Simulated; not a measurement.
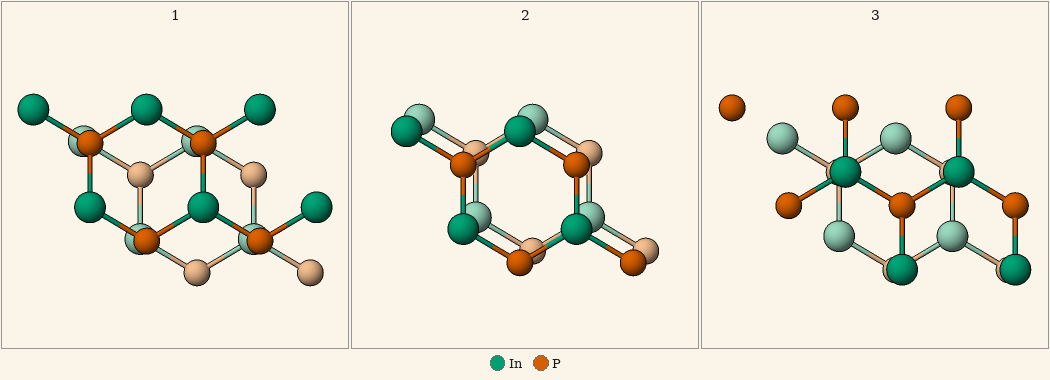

A bilayer of two InP sheets of the honeycomb type (4 atoms in the cell). The upper layer of a bilayer is slid over the lower one; relaxed at each slide: nothing; the origin of the map has P4 above In1; the distance between the facing planes is held at 3.76 Å. Places are given modulo a cell vector. The map is drawn in real space over the plane of the slide. Grid: 9 × 9 points; 19 points were computed and 62 follow by symmetry. Energies: meV/Å², counted from the lowest grid point. At a held distance the lowest stacking need not be the one that binds best once the distance relaxes. These are results of DFT PBE+D3(BJ), scalar-relativistic, plane waves, PAW, not measurements. Settings: cutoff 420 eV, k-mesh 9×9×1, gaussian smearing 0.05 eV, no spin polarisation.

The numbered pictures are structures from this grid. They are seen from 5° off the normal. The lower layer is drawn fainter.

**Which is the most stable, and how do the others follow?**

1, at (0/9, 8/9) of the cell vectors: 0.7 meV/Å²; 3, at (6/9, 2/9) of the cell vectors: 3.5 meV/Å²; 2, at (1/9, 4/9) of the cell vectors: 6.8 meV/Å².

The map, with the structures marked:

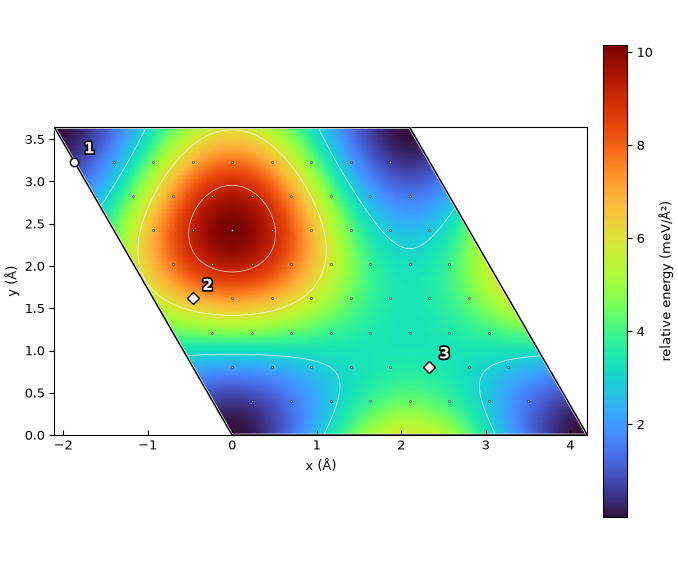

Drawn: a smooth colour map with a few white contour lines, dots at the grid points, the outline of one cell of the plane. Between grid points the surface is interpolated.

PAW datasets: the set soft_1.

Cost: the run behind this (4 atoms in its input) took 4.4 min of wall time on one thread of Intel Xeon Platinum 8488C (Sapphire Rapids). Launch command: `dft run input.yaml --threads 1 --pin off --max-ram 3072MiB --backend cpu --events-out ev --progress --plain --runs-dir out`. The host was shared, so the time is rough. The program was a development build.
